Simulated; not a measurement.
**Two runs on GaSb**

System: GaSb (2 atoms in the cell).
Method of run A: DFT, PBE, all-electron LAPW, scalar-relativistic, no spin polarisation.

Text and figures count atoms from 1; the logs count them from 0 in places.

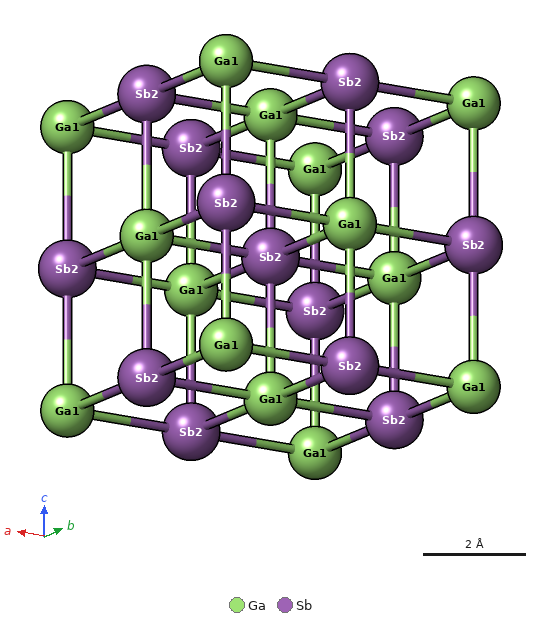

Fig. 1: The structure (ball-and-stick view of the cell 4 times as large as that of the calculation, set on its symmetry axes, seen at an oblique angle; atoms are numbered from 1 in the order of the input). Near neighbours in the crystal (not all of them lie inside the picture): Ga has 6 Sb at 2.90 Å; Sb has 6 Ga at 2.90 Å.

**The input, run A**
```yaml
crystal:
  lattice:
    - [0.0, 2.8992984657, 2.8992984657]
    - [2.8992984657, 0.0, 2.8992984657]
    - [2.8992984657, 2.8992984657, 0.0]
  atoms:
    - { symbol: Ga, position: [0.0, 0.0, 0.0] }
    - { symbol: Sb, position: [0.5, 0.5, 0.5] }
kpoints:
  mp_grid: { grid: [13, 13, 13] }
  band_path:
    path:
      - [0.0, 0.0, 0.0]
      - [0.5, 0.0, 0.5]
      - [0.625, 0.25, 0.625]
      - [0.375, 0.375, 0.75]
      - [0.0, 0.0, 0.0]
      - [0.5, 0.5, 0.5]
      - [0.5, 0.25, 0.75]
      - [0.5, 0.0, 0.5]
    npoints: 14
scf:
  occupations: { method: fermi_dirac, width: 0.08 }
hamiltonian:
  xc: pbe
  pseudopotentials: { kind: all_electron, lapw: { basis_error: 0.001 } }
output:
  forces: true
  stress: true
  eigenvalues: true
  populations: true
  dos: { projected: true, de: 0.2, e_range: [-14, 8] }
```

Launched with:
```bash
dft run input.yaml --threads 1 --pin off --max-ram 2048MiB --backend cpu --events-out ev --progress --plain --runs-dir out
```

Hardware: 1 thread of Arm Neoverse V2, 24 GiB of memory available, shared host.

**Output, shortened to warnings, some set-up lines, iterations and results (run A)**
```
Basis set: ecut = 221.2275150995127 eV, 339 PW (Γ), exchange–correlation at level 2
Symmetry: 48 space group operations
k-points: 84 of 2197
Initial density: superposition of atomic densities (chi_scale 0.1, normalization cell, long waves kept (reshape's long-wave potential 0.00 eV rms))
[...]
SCF iter   1: F=—  HF=-229267.981311 eV  |F-HF|=—  |Δ(HF+E_count)|=         —  Δρ=9.17e-3  dr2=2.46e-2  ethr=5.53e-5  ⟨swp⟩=3.1  Hψ=15506  notcnv=0
SCF iter   2: F=—  HF=-229267.962667 eV  |F-HF|=—  |Δ(HF+E_count)|=   1.86e-2  Δρ=5.97e-3  dr2=1.27e-2  ethr=5.53e-5  ⟨swp⟩=2.1  Hψ=6803  notcnv=0
SCF iter   3: F=—  HF=-229267.962413 eV  |F-HF|=—  |Δ(HF+E_count)|=   2.54e-4  Δρ=4.14e-3  dr2=6.91e-3  ethr=2.88e-5  ⟨swp⟩=2.0  Hψ=6655  notcnv=0
SCF iter   4: F=—  HF=-229267.964713 eV  |F-HF|=—  |Δ(HF+E_count)|=   2.30e-3  Δρ=1.97e-3  dr2=2.26e-3  ethr=1.57e-5  ⟨swp⟩=2.0  Hψ=6669  notcnv=0
SCF iter   5: F=—  HF=-229267.965347 eV  |F-HF|=—  |Δ(HF+E_count)|=   6.35e-4  Δρ=6.90e-4  dr2=3.91e-4  ethr=5.15e-6  ⟨swp⟩=2.0  Hψ=6673  notcnv=0
SCF iter   6: F=—  HF=-229267.965304 eV  |F-HF|=—  |Δ(HF+E_count)|=   4.30e-5  Δρ=3.42e-4  dr2=8.07e-5  ethr=8.90e-7  ⟨swp⟩=2.0  Hψ=6655  notcnv=0
SCF iter   7: F=—  HF=-229267.965345 eV  |F-HF|=—  |Δ(HF+E_count)|=   4.08e-5  Δρ=1.17e-4  dr2=7.33e-6  ethr=1.67e-8  ⟨swp⟩=2.0  Hψ=11569  notcnv=0
SCF iter   8: F=—  HF=-229267.965351 eV  |F-HF|=—  |Δ(HF+E_count)|=   6.06e-6  Δρ=1.84e-5  dr2=1.71e-7  ethr=1.67e-8  ⟨swp⟩=3.0  Hψ=7027  notcnv=0
SCF iter   9: F=-229267.965351 eV  HF=-229267.965351 eV  |F-HF|=9.87e-9  |Δ(HF+E_count)|=   2.87e-8  Δρ=5.25e-6  dr2=1.21e-8  ethr=3.88e-10  ⟨swp⟩=2.0  Hψ=6655  notcnv=0
SCF 1 converged in 9 iterations: F = -229267.965351 eV  dr2 = 1.21e-8
NSCF: frozen V_eff on 99 k-points
SCF converged after 9 iterations
Free energy (F): -229267.965351 eV
Harris-Foulkes:  -229267.965351 eV  (|F-HF|=9.87e-9)
Internal energy: -229267.943662 eV  (E = F + TS)
E sigma→0 (E₀):  -229267.954507 eV
Entropy (-TS):   -0.021689 eV (-10.845 meV/atom)
Fermi energy:    12.076901 eV
--- Per-component energies (eV) ---
  E_band       = -1667.011543
  E_kinetic    = 239810.880571
  E_xc         = -6703.001008
  E_electrostatic = -462375.823226  (all electrons and nuclei)
  E_smearing   = -0.021689  (= −TS)
  E_closure    = 0.000000  (closes the sum)
  E_atoms      = -229261.009040  (free atoms, spherical and without spin; not in F)
  Σ components = -229267.965351   (vs F -229267.965351, Δ=0.00e0)
  Basis errors (estimates in eV, not in F): energy 3.3e-4 per atom: plane waves 3.2e-4 (1.7e-4 summed), levels above the bands 6.2e-37, relativity 3.2e-8, radial functions 1.1e-5, core shells 2.4e-9; eigenvalues (radial functions only) 1.6e-6; not estimated: angular momenta, meshes, grids; target …
--- Forces (eV/Å), atoms counted from 1 ---
  atom   1  Ga     0.00000000     0.00000000     0.00000000
  atom   2  Sb     0.00000000    -0.00000000     0.00000000
  max |Σ_I F_I| component: 9.86e-32 eV/Å
--- Stress (GPa, compression-positive) ---
        0.017334       0.000000       0.000000
        0.000000       0.017334      -0.000000
        0.000000      -0.000000       0.017334
  P = ⅓ Tr σ = 0.0173 GPa (0.173 kbar)
--- Löwdin populations: 2 sites ---
  site symbol       q [e]
     0     Ga     31.3119
     1     Sb     50.6479
  spilling = 0.000491 (of n_electrons = 82.000000)
```

For run B the input was changed thus:
```diff
+  n_extra_bands: 8
+  dispersion: d3bjatm
-  dos: { projected: true, de: 0.2, e_range: [-14, 8] }
```

What does this change do to the results?

The total energies belong to different models, so their difference says nothing on which is more stable or more accurate. The pressure goes from 0.02 to −2.32 GPa. The dispersion correction adds attraction between all atoms, which pulls the cell inwards and lowers the pressure. The number of SCF iterations is the same.

**Output, shortened to warnings, some set-up lines, iterations and results (run B)**
```
Basis set: ecut = 221.2275150995127 eV, 339 PW (Γ), exchange–correlation at level 2
Symmetry: 48 space group operations
k-points: 84 of 2197
Initial density: superposition of atomic densities (chi_scale 0.1, normalization cell, long waves kept (reshape's long-wave potential 0.00 eV rms))
[...]
SCF iter   1: F=—  HF=-229268.725231 eV  |F-HF|=—  |Δ(HF+E_count)|=         —  Δρ=9.17e-3  dr2=2.46e-2  ethr=5.57e-5  ⟨swp⟩=3.0  Hψ=17330  notcnv=0
SCF iter   2: F=—  HF=-229268.706589 eV  |F-HF|=—  |Δ(HF+E_count)|=   1.86e-2  Δρ=5.97e-3  dr2=1.27e-2  ethr=5.57e-5  ⟨swp⟩=2.0  Hψ=7107  notcnv=0
SCF iter   3: F=—  HF=-229268.706330 eV  |F-HF|=—  |Δ(HF+E_count)|=   2.58e-4  Δρ=4.14e-3  dr2=6.91e-3  ethr=2.88e-5  ⟨swp⟩=2.0  Hψ=7084  notcnv=0
SCF iter   4: F=—  HF=-229268.708629 eV  |F-HF|=—  |Δ(HF+E_count)|=   2.30e-3  Δρ=1.97e-3  dr2=2.27e-3  ethr=1.57e-5  ⟨swp⟩=2.0  Hψ=7124  notcnv=0
SCF iter   5: F=—  HF=-229268.709264 eV  |F-HF|=—  |Δ(HF+E_count)|=   6.35e-4  Δρ=6.89e-4  dr2=3.91e-4  ethr=5.15e-6  ⟨swp⟩=2.0  Hψ=7120  notcnv=0
SCF iter   6: F=—  HF=-229268.709222 eV  |F-HF|=—  |Δ(HF+E_count)|=   4.26e-5  Δρ=3.42e-4  dr2=8.06e-5  ethr=8.88e-7  ⟨swp⟩=2.0  Hψ=7084  notcnv=0
SCF iter   7: F=—  HF=-229268.709263 eV  |F-HF|=—  |Δ(HF+E_count)|=   4.08e-5  Δρ=1.16e-4  dr2=7.32e-6  ethr=1.66e-8  ⟨swp⟩=2.0  Hψ=12231  notcnv=0
SCF iter   8: F=—  HF=-229268.709269 eV  |F-HF|=—  |Δ(HF+E_count)|=   6.05e-6  Δρ=1.83e-5  dr2=1.70e-7  ethr=1.66e-8  ⟨swp⟩=3.0  Hψ=7456  notcnv=0
SCF iter   9: F=-229268.709269 eV  HF=-229268.709269 eV  |F-HF|=1.05e-8  |Δ(HF+E_count)|=   2.47e-8  Δρ=5.23e-6  dr2=1.19e-8  ethr=3.87e-10  ⟨swp⟩=2.0  Hψ=7084  notcnv=0
SCF 1 converged in 9 iterations: F = -229268.709269 eV  dr2 = 1.19e-8
NSCF: frozen V_eff on 99 k-points
SCF converged after 9 iterations
Free energy (F): -229268.709269 eV
Harris-Foulkes:  -229268.709269 eV  (|F-HF|=1.05e-8)
Internal energy: -229268.687579 eV  (E = F + TS)
E sigma→0 (E₀):  -229268.698424 eV
Entropy (-TS):   -0.021689 eV (-10.845 meV/atom)
Fermi energy:    12.076901 eV
--- Per-component energies (eV) ---
  E_band       = -1667.011043
  E_kinetic    = 239810.886058
  E_xc         = -6703.001157
  E_electrostatic = -462375.828563  (all electrons and nuclei)
  E_disp       = -0.743917  (pairwise vdW)
  E_smearing   = -0.021689  (= −TS)
  E_closure    = 0.000000  (closes the sum)
  E_atoms      = -229261.009040  (free atoms, spherical and without spin; not in F)
  Σ components = -229268.709269   (vs F -229268.709269, Δ=0.00e0)
  Basis errors (estimates in eV, not in F): energy 3.4e-4 per atom: plane waves 3.2e-4 (1.7e-4 summed), levels above the bands 7.9e-53, relativity 3.2e-8, radial functions 2.4e-5, core shells 2.4e-9; eigenvalues (radial functions only) 9.8e-6; not estimated: angular momenta, meshes, grids; target …
--- Forces (eV/Å), atoms counted from 1 ---
  atom   1  Ga    -0.00000000     0.00000000     0.00000000
  atom   2  Sb     0.00000000    -0.00000000     0.00000000
  max |Σ_I F_I| component: 2.30e-31 eV/Å
--- Stress (GPa, compression-positive) ---
       -2.317870       0.000000       0.000000
        0.000000      -2.317870       0.000000
        0.000000       0.000000      -2.317870
  P = ⅓ Tr σ = -2.3179 GPa (-23.179 kbar)
--- Löwdin populations: 2 sites ---
  site symbol       q [e]
     0     Ga     31.3119
     1     Sb     50.6479
  spilling = 0.000491 (of n_electrons = 82.000000)
```

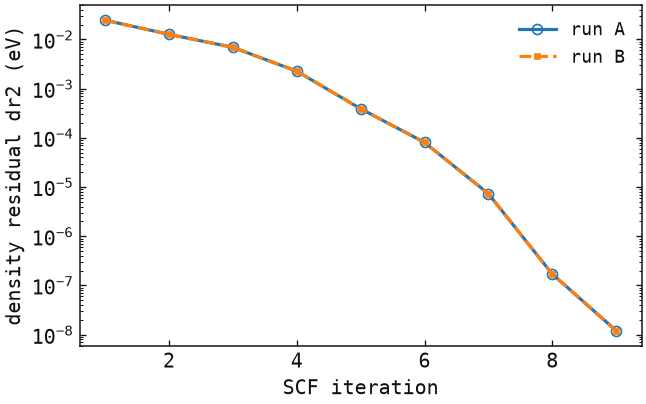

Fig. 2: Convergence of the two runs: density residual dr2 against the SCF iteration. Run A takes 9 iterations in all, and run B takes 9.

**The two runs side by side**

| quantity | run A | run B |
| --- | --- | --- |
| outcome | converged | converged |
| free energy per atom (eV) | −114633.9827 | −114634.3546 |
| energy per atom, smearing taken to zero (eV) | −114633.9773 | −114634.3492 |
| pressure (GPa) | 0.02 | −2.32 |
| largest force (eV/Å) | 0.000 | 0.000 |
| SCF iterations | 9 | 9 |
| irreducible k-points | 84 | 84 |
| plane waves at Γ | 339 | 339 |
| wall time (shared host) | 30 s | 30 s |
